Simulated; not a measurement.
**Cu: single-point calculation (part 1 of 2)**

System: Cu (slab, 5 atoms in the cell).
Method: DFT, PBE, all-electron LAPW, scalar-relativistic, no spin polarisation.

Figures and captions count atoms from 1; the log counts them from 0 in places.

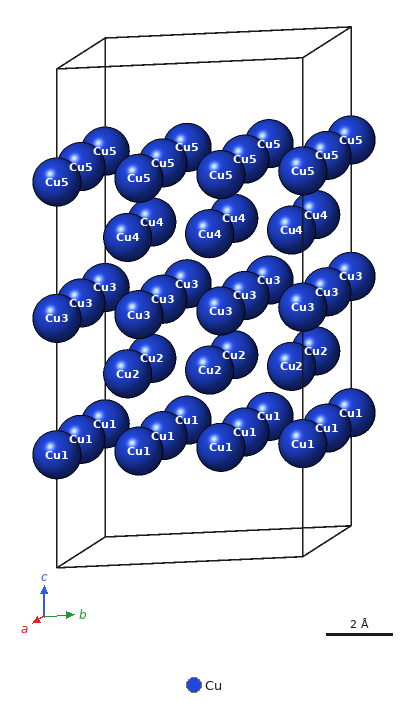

**Figure 1.** The structure (spheres-only view of the 2 × 3 repeat of the cell, with the vacuum cut short, seen slightly off an axis; atoms are numbered from 1 in the order of the input). An atom can appear more than once, as a periodic image.

**Results in brief**

- outcome: converged
- electrons in bands: 95
- free energy: −225170.5268 eV
- Fermi energy: 4.350 eV
- electronic character: metal
- largest force (length of the vector): 0.084 eV/Å
- hardware: 2 threads of AMD EPYC (Zen 5), 32 GiB of memory available, shared host
- wall time: 27 s (CPU time 54 s)
- peak memory: 0.73 GiB

**Input file**
```yaml
crystal:
  lattice:
    - [2.5589948731, 0.0, 0.0]
    - [-1.2794974366, 2.2161545683, 0.0]
    - [0.0, 0.0, 24.4423]
  atoms:
    - { symbol: Cu, position: [0.0, 0.0, 0.3273015904] }
    - { symbol: Cu, position: [0.333333334, 0.666666666, 0.4136507953] }
    - { symbol: Cu, position: [0.0, 0.0, 0.4999999997] }
    - { symbol: Cu, position: [0.333333334, 0.666666666, 0.5863492047] }
    - { symbol: Cu, position: [0.0, 0.0, 0.6726984096] }
kpoints:
  mp_grid: { grid: [15, 15, 1] }
scf:
  occupations: { method: fermi_dirac, width: 0.08 }
hamiltonian:
  xc: pbe
  pseudopotentials: { kind: all_electron, lapw: { basis_error: 0.001 } }
output:
  forces: true
  stress: true
  eigenvalues: true
  populations: true
  dos: { projected: true, de: 0.2, e_range: [-14, 8] }
efield:
  axis: 3
  amplitude: 0
  dipole_correction: true
```

Launched with:
```bash
dft run input.yaml --threads 2 --pin off --max-ram 4096MiB --backend cpu --events-out ev --progress --plain --runs-dir out
```

**Output**
```
Cu: projections on atomic orbitals take those of the free atom 1s2 2s2 2p6 3s2 3p6 3d10 4s1, of charge +0.00 (hamiltonian.pseudopotentials.projection_atoms)
LAPW: plane waves up to 8.781 Å⁻¹, error target 1.0e-3 eV per atom; small_component_spin mean_spin; Cu in spheres of 1.279 Å, 19 of its electrons in bands, Dirac shells [] (how accurate: hamiltonian.pseudopotentials.lapw.basis_error, Limitations)
Engine: dft, x86_64-unknown-linux-gnu
Pseudopotentials: kind: all_electron
Pseudopotential: Cu, LAPW, valence charge 19, lapw/all_electron/scalar/gaussian/Cu, Koelling and Harmon's equation, gaussian nucleus
Functional definition: PBE
  parameter kappa = 0.804
  parameter beta = 0.06672455060314922
  exchange = pbe_x(kappa = kappa, mu = beta*pi^2/3)
  correlation = pbe_c(beta = beta)
Crystal: 5 atoms, lattice volume = 138.615 Å³
Basis set: ecut = 293.8000436609953 eV, 1641 PW (Γ), exchange–correlation at level 2
Bands: 57, of which v1, the nominal top of the filled ones, is band 48 counted from 1 (47 counted from 0)
Symmetry: 6 space group operations
k-points: 27 of 225 (time reversal used)
Non-local potential: Cu, projectors of the file, none
Initial density: superposition of atomic densities (neutral atoms: chi_scale 0, normalization atom)
Initial wavefunctions: plane waves of lowest kinetic energy (no species holds an atomic orbital)
Functional: x = pbe(κ = 0.804, μ = 0.2195149727645171), c = pbe(β = 0.06672455060314922)
iter 1 solved again at ethr=8.13e-4 eV; its pass at ethr=1.00e-1 eV (dr2=7.73e-1 eV) is discarded
SCF iter   1: F=—  HF=-225174.547499 eV  |F-HF|=—  |Δ(HF+E_count)|=         —  Δρ=3.03e-2  dr2=7.80e-1  ethr=8.13e-4  p=0.000 e·Å  D=9.56e-14 V/Å  ΔV_dip=-0.00 eV  dr2_dipole=1.81e-15  V_vac-E_F(+/−)=4.41/4.41 eV  ⟨swp⟩=2.6  Hψ=10239  notcnv=0
efield: sawtooth ramp at fractional position 0.9500 (placed from the atoms, in the widest stretch of the axis that holds none; the zero of the levels goes with the place), width 0.1000; the density the first Hamiltonian is built on has a dipole p = -0.000 e·Å; the dipole correction subtracts the counter field D = -6.80e-14 V/Å, which shifts the + side's vacuum level by +0.00 eV against the − side's; the planar-averaged density in the ramp window peaks in size at 1.4e-6 e/Å³
preconditioner: auto → LDOS  [metal: Δε(μ)=0.032 eV  Ē_g=7.635 eV  σ=0.080 eV  W_gap=0.10  n_scr=18 (ndim 8)  ℏωp=23.4 eV  f_vac=0.533  D(μ)=2.56/eV (n_scr^D=14)  β→1.0]
SCF iter   2: F=—  HF=-225192.172870 eV  |F-HF|=—  |Δ(HF+E_count)|=    1.76e1  Δρ=1.97e-2  dr2=3.38e0  ethr=8.13e-4  p=0.000 e·Å  D=7.61e-6 V/Å  ΔV_dip=-0.00 eV  dr2_dipole=9.09e-10  V_vac-E_F(+/−)=3.79/3.79 eV  ⟨swp⟩=3.2  Hψ=5605  notcnv=0  recentre
SCF iter   3: F=—  HF=-225170.619434 eV  |F-HF|=—  |Δ(HF+E_count)|=    2.16e1  Δρ=7.31e-3  dr2=1.03e-1  ethr=8.13e-4  p=0.000 e·Å  D=1.26e-6 V/Å  ΔV_dip=-0.00 eV  dr2_dipole=1.41e-10  V_vac-E_F(+/−)=5.11/5.11 eV  ⟨swp⟩=3.1  Hψ=5590  notcnv=0
SCF iter   4: F=—  HF=-225170.616706 eV  |F-HF|=—  |Δ(HF+E_count)|=         —  Δρ=4.47e-3  dr2=5.98e-2  ethr=1.09e-4  p=0.000 e·Å  D=5.57e-7 V/Å  ΔV_dip=-0.00 eV  dr2_dipole=1.45e-10  V_vac-E_F(+/−)=4.88/4.88 eV  ⟨swp⟩=3.0  Hψ=4910  notcnv=0
the basis was enlarged: its passes take 161.8 KiB over the memory plan, 2 of 2 planned eigensolver slots
SCF iter   5: F=—  HF=-225170.532541 eV  |F-HF|=—  |Δ(HF+E_count)|=   8.42e-2  Δρ=2.04e-3  dr2=6.74e-3  ethr=6.29e-5  p=0.000 e·Å  D=9.01e-7 V/Å  ΔV_dip=-0.00 eV  dr2_dipole=8.02e-12  V_vac-E_F(+/−)=4.90/4.90 eV  ⟨swp⟩=2.0  Hψ=4382  notcnv=0
SCF iter   6: F=—  HF=-225170.527464 eV  |F-HF|=—  |Δ(HF+E_count)|=   5.08e-3  Δρ=5.86e-4  dr2=7.21e-4  ethr=7.09e-6  p=0.000 e·Å  D=3.35e-7 V/Å  ΔV_dip=-0.00 eV  dr2_dipole=3.77e-11  V_vac-E_F(+/−)=4.87/4.87 eV  ⟨swp⟩=2.0  Hψ=4382  notcnv=0
iter 7 solved again at ethr=5.94e-8 eV; its pass at ethr=7.59e-7 eV (dr2=5.64e-5 eV) is discarded
SCF iter   7: F=—  HF=-225170.526855 eV  |F-HF|=—  |Δ(HF+E_count)|=   6.09e-4  Δρ=1.55e-4  dr2=5.64e-5  ethr=5.94e-8  p=0.000 e·Å  D=3.23e-8 V/Å  ΔV_dip=-0.00 eV  dr2_dipole=5.28e-13  V_vac-E_F(+/−)=4.85/4.85 eV  ⟨swp⟩=2.0  Hψ=7637  notcnv=0
SCF iter   8: F=—  HF=-225170.526838 eV  |F-HF|=—  |Δ(HF+E_count)|=   1.68e-5  Δρ=6.95e-5  dr2=1.14e-5  ethr=5.94e-8  p=0.000 e·Å  D=3.54e-8 V/Å  ΔV_dip=-0.00 eV  dr2_dipole=1.28e-13  V_vac-E_F(+/−)=4.84/4.84 eV  ⟨swp⟩=2.7  Hψ=4421  notcnv=0
SCF iter   9: F=—  HF=-225170.526844 eV  |F-HF|=—  |Δ(HF+E_count)|=   5.47e-6  Δρ=1.95e-5  dr2=2.01e-6  ethr=1.20e-8  p=-0.000 e·Å  D=-5.00e-8 V/Å  ΔV_dip=0.00 eV  dr2_dipole=3.47e-13  V_vac-E_F(+/−)=4.84/4.84 eV  ⟨swp⟩=2.9  Hψ=4537  notcnv=0
SCF iter  10: F=—  HF=-225170.526844 eV  |F-HF|=—  |Δ(HF+E_count)|=   2.46e-7  Δρ=8.10e-6  dr2=2.19e-7  ethr=2.12e-9  p=0.000 e·Å  D=9.09e-8 V/Å  ΔV_dip=-0.00 eV  dr2_dipole=1.81e-12  V_vac-E_F(+/−)=4.83/4.83 eV  ⟨swp⟩=2.8  Hψ=4464  notcnv=0
SCF iter  11: F=—  HF=-225170.526844 eV  |F-HF|=—  |Δ(HF+E_count)|=   6.01e-8  Δρ=1.64e-6  dr2=1.08e-8  ethr=2.30e-10  p=-0.000 e·Å  D=-2.59e-7 V/Å  ΔV_dip=0.00 eV  dr2_dipole=1.60e-11  V_vac-E_F(+/−)=4.83/4.83 eV  ⟨swp⟩=3.0  Hψ=4964  notcnv=0
SCF iter  12: F=-225170.526844 eV  HF=-225170.526844 eV  |F-HF|=7.04e-9  |Δ(HF+E_count)|=   3.45e-8  Δρ=1.14e-6  dr2=3.62e-9  ethr=1.14e-11  p=0.000 e·Å  D=1.70e-7 V/Å  ΔV_dip=-0.00 eV  dr2_dipole=6.73e-12  V_vac-E_F(+/−)=4.83/4.83 eV  ⟨swp⟩=3.0  Hψ=4732  notcnv=0
SCF 1 converged in 12 iterations: F = -225170.526844 eV  dr2 = 3.62e-9
```

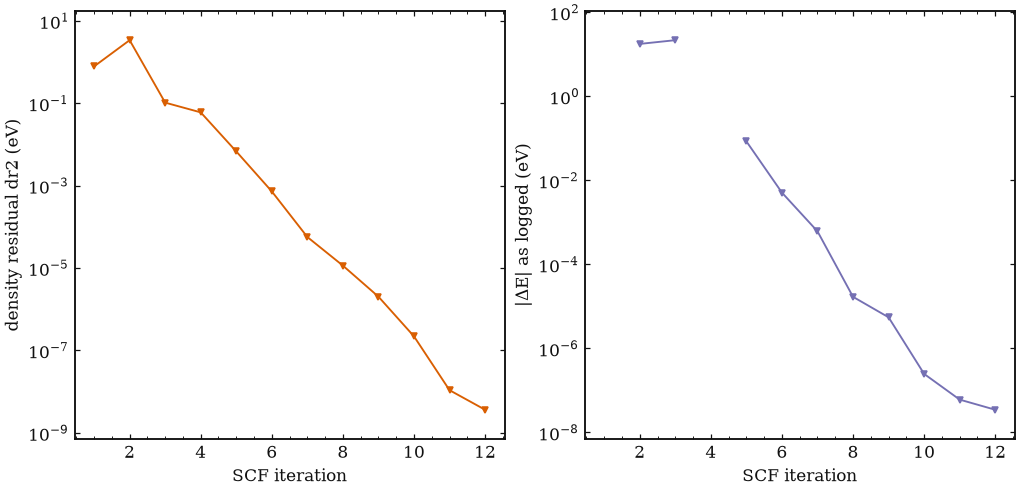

**Figure 2.** Convergence of the self-consistent field: density residual dr2 and size of the energy change against the SCF iteration. The residual comes down, with one marked jump up, by a factor of about 4, at step 2.

```
SCF converged after 12 iterations
Free energy (F): -225170.526844 eV
Harris-Foulkes:  -225170.526844 eV  (|F-HF|=7.04e-9)
Internal energy: -225170.501883 eV  (E = F + TS)
E sigma→0 (E₀):  -225170.514363 eV
Entropy (-TS):   -0.024961 eV (-4.992 meV/atom)
Fermi energy:    4.350075 eV
Dipole field:    D = 0.000000 V/Å  (p = 0.000000 e·Å, saw-weighted, corrected)
Work function:   Φ+ = 4.8329 eV   Φ− = 4.8329 eV
Levels:          The Fermi level and band energies are counted from a zero that moves with the ramp; work functions are not
--- Per-component energies (eV) ---
  E_band       = -2960.583968
  E_kinetic    = 229037.470207
  E_xc         = -9201.430328
  E_efield     = 0.000000  (sawtooth field / dipole correction)
  E_electrostatic = -445006.541762  (all electrons and nuclei)
  E_smearing   = -0.024961  (= −TS)
  E_closure    = 0.000000  (closes the sum)
  E_atoms      = -225152.662284  (free atoms, spherical and without spin; not in F)
  Σ components = -225170.526844   (vs F -225170.526844, Δ=0.00e0)
  Basis errors (estimates in eV, not in F): energy 3.1e-4 per atom: plane waves 2.6e-4 (1.4e-4 summed), levels above the bands 5.2e-50, relativity 1.9e-8, radial functions 5.1e-5, core shells 4.3e-10; eigenvalues (radial functions only) 7.5e-7; not estimated: angular momenta, meshes, grids; target (lapw.basis_error) 1.0e-3; muffin-tin radii Cu 1.279 Å
--- Forces (eV/Å), atoms counted from 1 ---
  atom   1  Cu     0.00000000     0.00000000     0.08444797
  atom   2  Cu     0.00000000    -0.00000000    -0.05722338
  atom   3  Cu    -0.00000000     0.00000000    -0.00000492
  atom   4  Cu     0.00000000    -0.00000000     0.05721647
  atom   5  Cu    -0.00000000     0.00000000    -0.08444417
  max |Σ_I F_I| component: 8.03e-6 eV/Å
--- Stress (GPa, compression-positive) ---
       -1.401204       0.000000       0.000000
        0.000000      -1.401204      -0.000000
        0.000000      -0.000000      -0.541938
  P = ⅓ Tr σ = -1.1148 GPa (-11.148 kbar)
--- Band table (eV; the first three rows and the last of 27) ---
  k-point 0: bands = ["-108.2332", "-108.1678", "-108.1675", "-107.8891", "-107.8890", "-65.6096", "-65.5724", "-65.5724", "-65.5435", "-65.5251", "-65.5005", "-65.5005", "-65.5002", "-65.5002", "-65.2507", "-65.2507", "-65.2507", "-65.2507", "-65.2133", "-65.2132", "-4.6752", "-3.7807", "-2.5111", "-1.2356", "-0.7384", "1.2218", "1.2885", "1.3776", "1.3776", "1.4405", "1.4405", "1.4611", "1.5429", "1.5429", "1.7431", "1.7431", "1.7672", "1.7672", "1.8124", "2.0886", "2.0886", "2.3506", "2.3506", "2.5468", "2.5468", "2.7500", "2.7500", "2.7549", "2.7549", "3.3613", "4.0211", "8.4898", "8.9464", "9.4214", "10.6265", "10.9581", "13.1065"]
  k-point 1: bands = ["-108.2328", "-108.1674", "-108.1671", "-107.8887", "-107.8886", "-65.6087", "-65.5763", "-65.5733", "-65.5425", "-65.5254", "-65.5038", "-65.5037", "-65.5014", "-65.5010", "-65.2542", "-65.2542", "-65.2516", "-65.2516", "-65.2129", "-65.2129", "-4.5327", "-3.6422", "-2.3796", "-1.1160", "-0.6417", "1.1946", "1.2485", "1.2984", "1.3989", "1.4249", "1.4843", "1.4993", "1.5192", "1.5899", "1.6184", "1.7421", "1.7809", "1.8027", "1.8124", "2.0670", "2.0743", "2.3389", "2.3466", "2.5441", "2.5624", "2.5713", "2.6943", "2.7493", "2.7584", "3.6723", "4.4016", "8.5969", "9.0797", "9.5397", "10.7549", "11.0839", "13.2399"]
```
